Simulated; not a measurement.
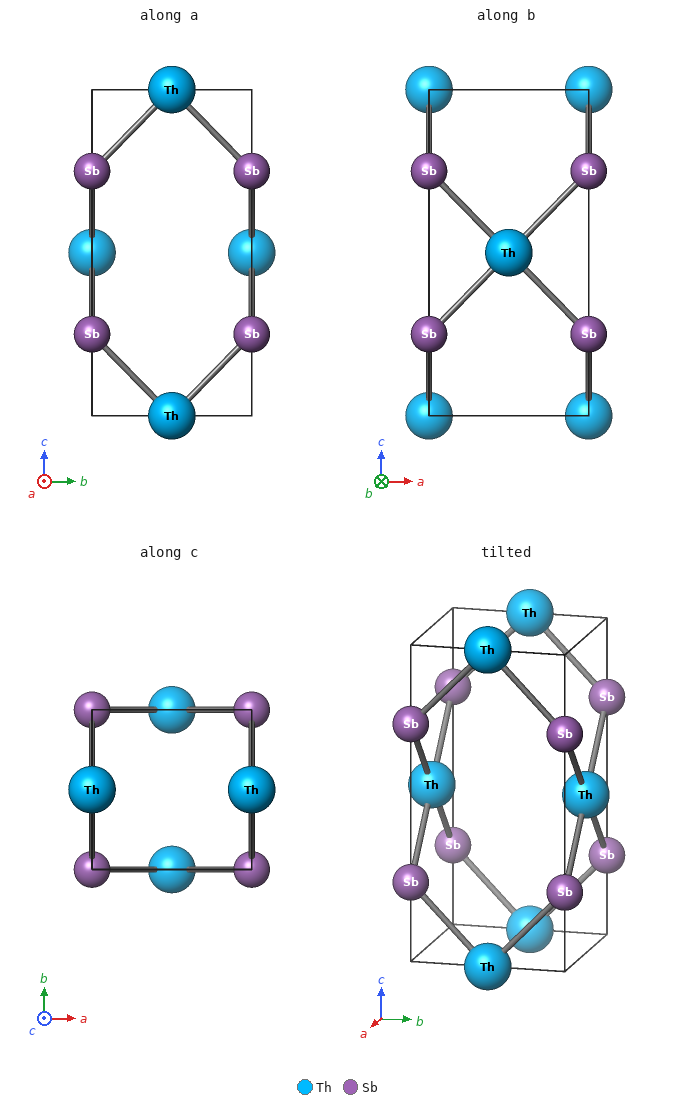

The crystal in a ball-and-stick representation, seen along the a axis, along the b axis, along the c axis and slightly off an axis. One conventional unit cell is framed, with atoms on its boundary repeated.

Lattice parameters: a = 4.310 Å, b = 4.310 Å, c = 8.806 Å, α = 90.00°, β = 90.00°, γ = 90.00°. Put a along x and b in the xy plane.

Transcribe the picture into a POSCAR file.

Answer.
```
Th Sb
1.0
     4.310    0.000    0.000
     0.000    4.310    0.000
     0.000    0.000    8.806
Th Sb
2 2
Direct
  0.0000 0.5000 0.0000
  0.5000 0.0000 0.5000
  0.0000 0.0000 0.2500
  0.0000 0.0000 0.7500
```

The model was built from a structure type filled with these elements by a generator (whether the compound takes this form wasn't checked). It was relaxed with DFT PBEsol, scalar-relativistic, plane waves, PAW under a constraint or pressure on the cell, so some stress remains.

A run of the PBEsol fixed-volume relaxation behind this (4 atoms in its input) took 19 s on 4 threads of Arm Neoverse N1, with a peak memory of 0.54 GiB. The host was shared with other jobs. The program was a development build.
